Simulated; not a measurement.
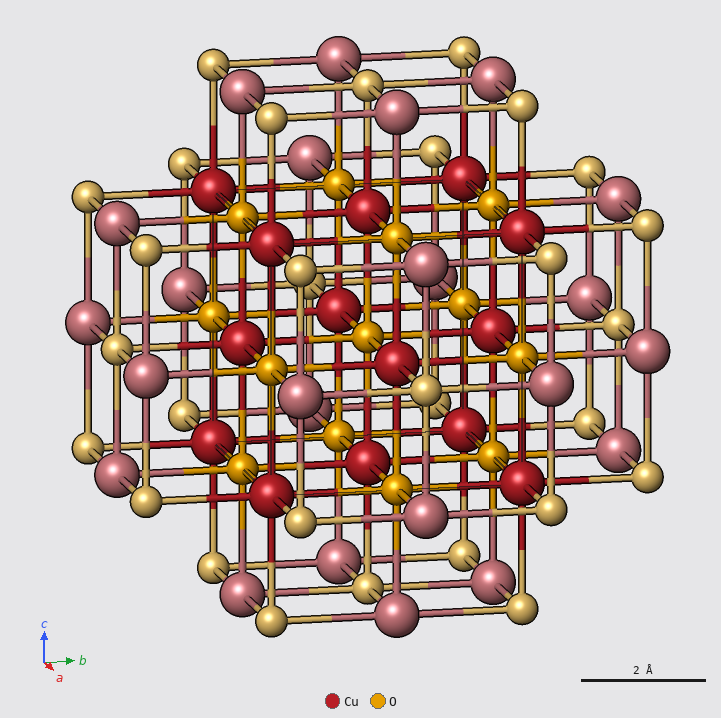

Drawn in the ball-and-stick manner and seen slightly off an axis. The parallelepiped is the conventional unit cell. Periodic images bonded to atoms of the box are shown as well, in fainter colours.

CuO, space group Fm-3m (No. 225), a = 4.16 Å, b = 4.16 Å, c = 4.16 Å, α = 90.00°, β = 90.00°, γ = 90.00°.

Calculation details: unnamed code, DFT PBE, scalar-relativistic, plane waves, PAW; wavefunction cutoff 420 eV, k-points about 0.12 Å⁻¹ apart, Gaussian smearing of 0.1 eV, no spin polarisation.

> What does the calculation say: metal or gapped?

No gap: in this calculation bands cross the Fermi level.

> What is the computed pressure?

The computed pressure is 12.7 GPa (compressed: it would expand).

It goes back to a random cell made by a generator, so it need not be a real form of the compound. The cell was then strained or its atoms displaced on purpose. The program was used for an electronic-structure calculation on it.

At this level of theory the cell isn't at rest (compressed, at 13 GPa), so its distances can differ from those at equilibrium, the more so the softer the solid.

The PBE single point behind this (2 atoms in its input) took 2.8 s of wall time on one thread of Intel Xeon 6975P-C (Granite Rapids), with a peak memory of 0.42 GiB. Launch command: `dft run input.yaml --threads 1 --pin off --max-ram 2560MiB --backend cpu --events-out ev --progress --plain --runs-dir out`. The host was shared, so the time is rough. The program was a development build.
